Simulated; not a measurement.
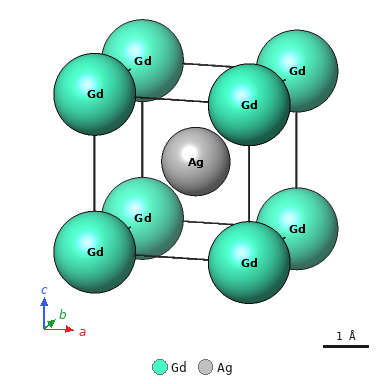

Crystal structure, spheres-only style, seen slightly off an axis. Thin lines show the conventional unit cell, with boundary atoms drawn in all their periodic places.

GdAg, caesium chloride (CsCl, B2) type, space group Pm-3m (No. 221), a = 3.660 Å, b = 3.660 Å, c = 3.660 Å, α = 90.00°, β = 90.00°, γ = 90.00°. The structure comes from a structure type known for this compound. Earlier steps of the study, as a rule a relaxation of our own, may have changed the cell and positions, so they can lie some per cent off the listed ones. It went into a calculation with the program.

This one geometry was computed with an electronic-structure code (DFT, plane waves, PAW) at four levels of theory: PBE+U (U_eff = 4.00 eV on Gd f), LDA+U (U_eff = 4.00 eV on Gd f), LDA+U with spin-orbit coupling (U_eff = 4.00 eV on Gd f) and PBE+U (U_eff = 7.00 eV on Gd f).

Which level gives the highest pressure at this volume, and what does that say about its equilibrium volume?

Highest: PBE+U (U_eff = 4.00 eV on Gd f) (1.0 GPa) and PBE+U (U_eff = 7.00 eV on Gd f) (1.2 GPa), which points to the largest equilibrium volume. Lowest, with the smallest volume: LDA+U (U_eff = 4.00 eV on Gd f) (-5.5 GPa) and LDA+U with spin-orbit coupling (U_eff = 4.00 eV on Gd f) (-5.6 GPa). Levels within 0.5 GPa of each other can't be told apart.

How does the band gap change with the level of theory?

All levels give a metal.

Collect the results in a table.

| level | cutoff (eV) | k-mesh of the run's cell | gap (eV) | pressure (GPa) | absolute moment (μB/atom) |
| --- | --- | --- | --- | --- | --- |
| PBE+U (U_eff = 4.00 eV on Gd f) | 420 | 8×8×8 | metal | 1.0 | 3.64 |
| LDA+U (U_eff = 4.00 eV on Gd f) | 420 | 8×8×8 | metal | -5.5 | 3.63 |
| LDA+U with spin-orbit coupling (U_eff = 4.00 eV on Gd f) | 420 | 8×8×8 | metal | -5.6 | 3.60 |
| PBE+U (U_eff = 7.00 eV on Gd f) | 420 | 8×8×8 | metal | 1.2 | 3.66 |

Gaps are taken on the k-mesh, the band path or extra points of each run.

Wall times with 2 atoms in the input: PBE+U single point (2 runs), 2.4 to 2.8 s each; LDA+U single point, 8 s; LDA+U single point with spin-orbit coupling, 75 s. They ran on 4 threads of various Arm Neoverse and Intel Xeon processors. Launch command: `dft run input.yaml --threads 4 --pin off --max-ram 9216MiB --backend cpu --events-out ev --progress --plain --runs-dir out`. This isn't a like-for-like benchmark. The hosts were shared, so the times are rough. The program was a development build.
